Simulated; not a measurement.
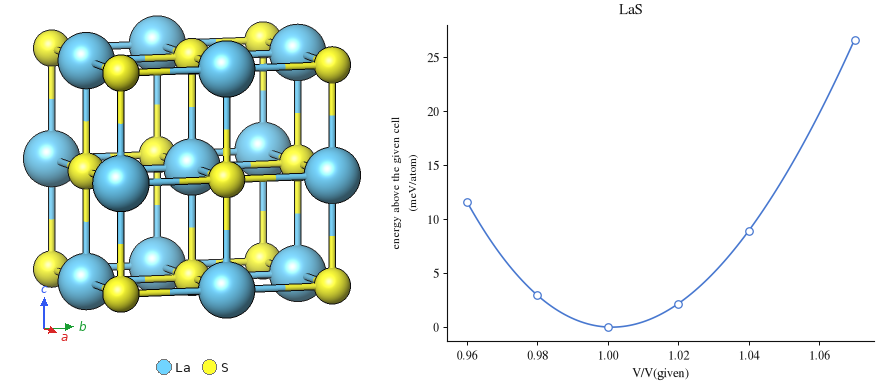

Plotted: energy above the given cell against V/V(given) for LaS, space group Fm-3m (No. 225) (cell built by us, not taken from a database). The conventional cell is drawn beside the plot.

Cell as given: a = 4.158 Å, b = 4.158 Å, c = 4.158 Å, α = 60.00°, β = 60.00°, γ = 60.00°; 2 atoms.

Calculation: plane-wave density functional theory, PAW datasets, Gaussian smearing 0.05 eV: equation of state, the given cell scaled in volume with shape and atoms relaxed at each volume (as far as symmetry leaves them free); third-order Birch-Murnaghan fit. Level: PBE, spin-orbit.

- PAW set: soft_2
- wave cutoff: 420 eV
- k mesh: 10×10×10

V(given) is 25.41 Å³/atom.

This calculation gives: equilibrium volume 25.44 Å³/atom and bulk modulus 80.3 GPa.

Now S is replaced by Sb on all its sites, which gives LaSb in the same structure. How do these quantities change?

The equilibrium volume rises from 25.44 to 35.07 Å³/atom (+38 %) and the bulk modulus falls from 80.3 to 52.3 GPa (−35 %).

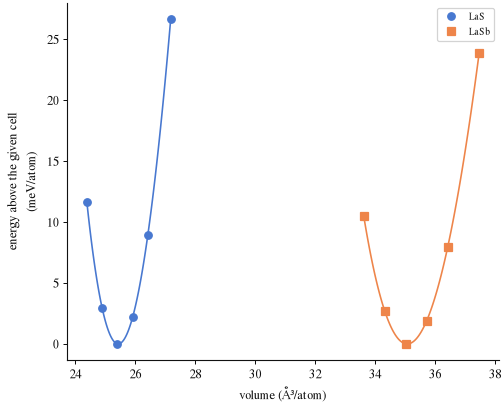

The two results together.

V0 and the bulk modulus come from third-order Birch–Murnaghan fits.

Timing: 12 of the runs behind this (inputs of 2 atoms) took 1.5 to 37 s of wall time each (median 7 s), on 4 threads of AMD EPYC 9B45 (Zen 5) or Intel Xeon at 2.7 GHz. Launch command: `dft run input.yaml --threads 4 --pin off --max-ram 8192MiB --backend cpu --events-out ev --progress --plain --runs-dir out`. The hosts were shared with other jobs. The program was a development build.
